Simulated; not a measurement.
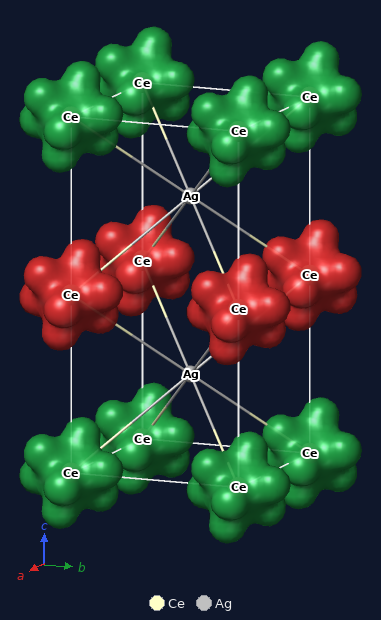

CeAg. Isosurfaces of the magnetisation density (up minus down) at +0.05 (green) and −0.05 e/Å³ (red), seen slightly off an axis. Sticks mark near contacts.

Space group Pm-3m; started from the CsCl prototype; computed pressure about −4 GPa in this cell; the SCF solution may not be the lowest one; Hubbard U of 5 eV on Ce f only; spin-polarised.

Method: DFT LDA+U, scalar-relativistic, plane waves, PAW.

Core electrons are frozen (PAW), and the valence fields are smoothed inside the atomic spheres.

Describe the spin distribution.

Answer. The spin density sits on Ce: +1.0 μB and −1.0 μB in one cell of 4 atoms: antiferromagnetic in this solution, which needn't be the ground state, with some nearest magnetic neighbours parallel and some opposed. The cell of the calculation (4 atoms) carries 0.0 μB of net spin moment.

Time and hardware: the LDA+U single point behind this (4 atoms in its input) took 28 s of wall time on 4 threads of Arm Neoverse V1, with a peak memory of 1.1 GiB. The host was shared, so the time is rough. The program was a development build.
